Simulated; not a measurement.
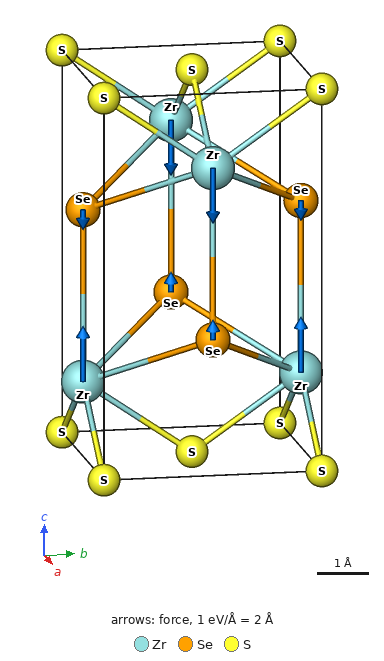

Starting geometry of crystalline ZrSeS (built on the CaClF-129 type type) with the computed forces as blue arrows. A ball-and-stick model of the cell of the calculation, seen slightly off an axis.

All numbers below come from DFT, PBEsol, plane waves, PAW.

Input
```yaml
crystal:
  lattice:
    - [4.4145734, 0.0, 0.0]
    - [0.0, 4.4145734, 0.0]
    - [0.0, 0.0, 7.79247075]
  atoms:
    - { symbol: Zr, position: [0.0, 0.5, 0.80483219] }
    - { symbol: Zr, position: [0.5, 0.0, 0.19516781] }
    - { symbol: Se, position: [0.5, 0.0, 0.64509582] }
    - { symbol: Se, position: [0.0, 0.5, 0.35490418] }
    - { symbol: S, position: [0.5, 0.5, 0.0] }
    - { symbol: S, position: [0.0, 0.0, 0.0] }
kpoints:
  mp_grid: { grid: [6, 6, 4] }
hamiltonian:
  xc: pbesol
scf:
  occupations: { method: fermi_dirac, width: 0.03 }
relax:
  f_tol: 0.01
  cell: {}
  max_steps: 120
```

Launched with:
```bash
dft run input.yaml --threads 2 --pin off --max-ram 2211MiB --backend cpu --events-out ev --progress --plain --runs-dir out
```

### What follows when this structure is relaxed?

It isn't relaxed: the largest force vector, on Zr atoms, is 0.57 eV/Å. The atoms end up moving mostly along the starting forces (cosine between the two patterns 0.99). The largest moves relative to the cell, 0.24 Å, are those of Zr1 and Zr2. Zr1 goes along −c. By element the largest moves are Zr 0.24 Å, Se 0.13 Å. S stays in place. The volume changes by −24.0 %, with a = b 4.415 → 4.079 Å (−7.6 %), c 7.792 → 6.940 Å (−10.9 %). Some distances before and after: Zr1–Se4 3.506 → 2.759 Å, Zr1–Se3 3.361 → 3.053 Å, Zr1–S5 2.680 → 2.586 Å. Among the angles between lasting bonds that change: Zr1–S6–Zr1 110.9° → 104.1°, Zr1–Se3–Zr1 136.5° → 141.7°, Zr1–S6–Zr2 108.8° → 112.2°. The space group stays P4/nmm (No. 129). The energy falls by 437 meV per atom in 6 accepted moves (7 points after the start). Largest force component: 0.57 eV/Å at the start, 0.003 eV/Å at the end. Pressure: −14.45 GPa at the start and −0.01 GPa at the end. At 1 point the geometry stayed and the basis and grid were re-selected for the new cell (energy shift of 0.4 meV per atom at most each time).

Run time: the PBEsol relaxation behind this (6 atoms in its input) took 47 s on 2 threads of Intel Xeon Platinum 8488C (Sapphire Rapids), with a peak memory of 0.58 GiB. The host was shared, and the program was a development build.
